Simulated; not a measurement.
Co

```
Co
1.0
     5.03708    0.00000    0.00000
     0.00000    5.03708    0.00000
     0.00000    0.00000    5.03708
Co
8
Cartesian
  3.7778 1.2593 1.2593
  1.2593 3.7778 1.2593
  1.2593 1.2593 3.7778
  3.7778 3.7778 3.7778
  2.5185 0.0000 0.0000
  0.0000 2.5185 0.0000
  0.0000 0.0000 2.5185
  2.5185 2.5185 2.5185
```

Space group Fd-3m; set up as Co, diamond; a generated structure, not necessarily the stable one; changed on purpose from its base cell (volume × 1.12); computed pressure about −3 GPa in this cell; spin-polarised.

Method: DFT, PBEsol, plane waves (420 eV) with PAW, scalar-relativistic.

Predict the valence pseudo-density, electron localisation function and spin density between the atoms.

Answer. Co–Co (2.18 Å): the density is about 0.61 e/Å³ at the midpoint; the ELF is about 0.30 at the midpoint; no localised pair shows between them.
The largest spin moments sit on Co: −1.7 μB (×8) in one cell of 8 atoms: parallel moments (a ferromagnetic arrangement) in this solution. The cell of the calculation (2 atoms) carries 3.4 μB of net spin moment.

Does the calculation give a band gap?

Answer. It is gapless in this calculation (a metal or semimetal).

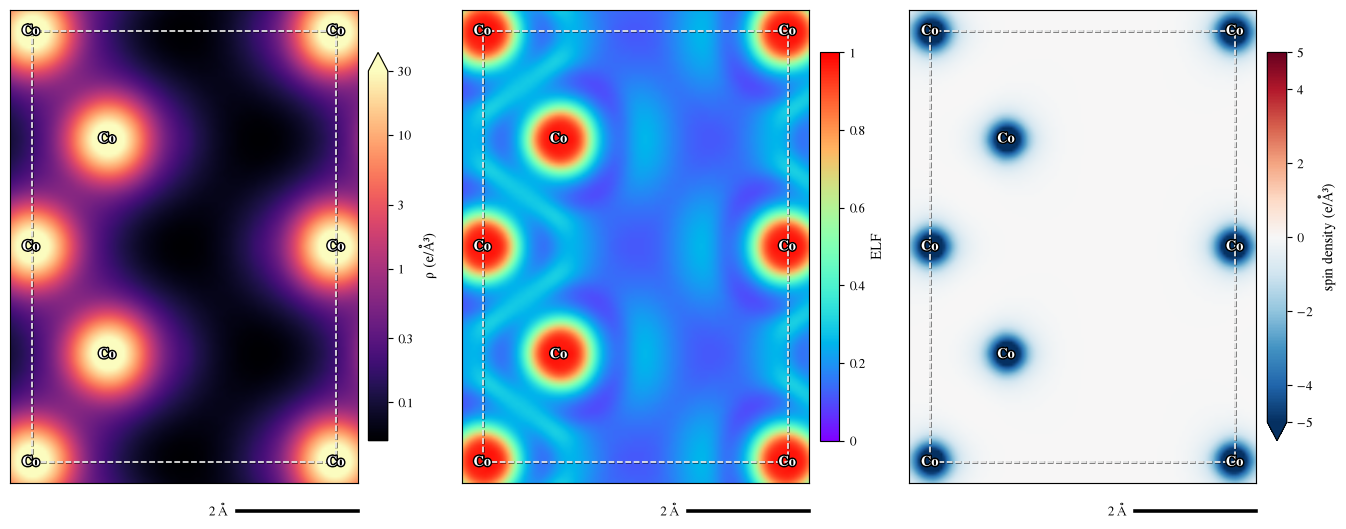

Computed valence pseudo-density, electron localisation function and spin density on the (011) plane of the conventional cell, in this order. 

Core electrons are frozen (PAW), and the valence fields are smoothed inside the atomic spheres.

The PBEsol equation of state behind this (2 atoms in its input) took 43 s of wall time on 2 threads (processor not recorded). The program was a development build.
